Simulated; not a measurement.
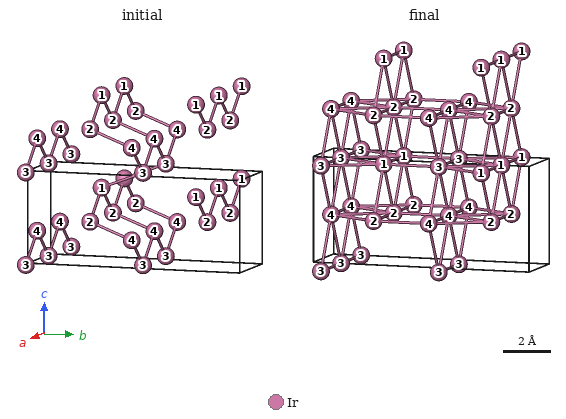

The structure of a crystal of Ir (built on the black phosphorus_64 type) (coarse preliminary run) before (left) and after (right) a relaxation, at one scale.

A ball-and-stick model of the conventional cell (2 times the calculation's cell), repeated 2 × 1 × 2 with one cell outlined, seen slightly off an axis. Lengths and directions refer to the drawn axes.

Case: black phosphorus type (Cmce, No. 64).

Computed with DFT PBE, scalar-relativistic, plane waves, PAW. Settings: plane-wave cutoff 420 eV; k-point mesh 6 × 6 × 4; occupations gaussian; smearing width 0.1 eV; no spin polarisation; cell and atoms relaxed; force threshold 0.04 eV/Å; at most 70 steps.

> What changed between the two?

After 8 accepted moves (10 points after the start) the energy has fallen by 5232 meV per atom. Largest force component: 18 eV/Å at the start, 0.00088 eV/Å at the end. The pressure goes from 208.22 to 0.02 GPa. The SCF was repeated twice at an unchanged geometry on a basis and grid sized afresh for the cell, which shifted the energy by 3.4 meV per atom at most. The largest moves relative to the cell, 0.51 Å, are those of Ir1, Ir2, Ir3 and Ir4. Ir1 goes along [0 −1 3]. Cell: a 3.055 → 2.696 Å (−11.8 %), b 9.692 → 9.863 Å (+1.8 %), c 4.043 → 4.620 Å (+14.3 %). Volume +2.6 %. Near-neighbour distances that change, for instance: Ir1–Ir2 2.002 → 2.675 Å, Ir1–Ir3 3.398 → 2.759 Å, Ir1–Ir3 (another image) 2.034 → 2.524 Å, Ir1–Ir2 (another image) 3.145 → 2.675 Å. New near contacts form: Ir1–Ir3 (3.40 → 2.76 Å), Ir2–Ir4 (3.40 → 2.76 Å). Bond angles that change, for instance: Ir2–Ir1–Ir2 99.5° → 60.5°, Ir2–Ir1–Ir3 103.4° → 90.0°. The space group (tolerance 0.01 Å) goes from Cmce (No. 64) to Fmmm (No. 69). The run took about 50 core-seconds on a shared host.

Limits of the set-up: the k-point mesh may be coarse for a cell with partly filled bands.
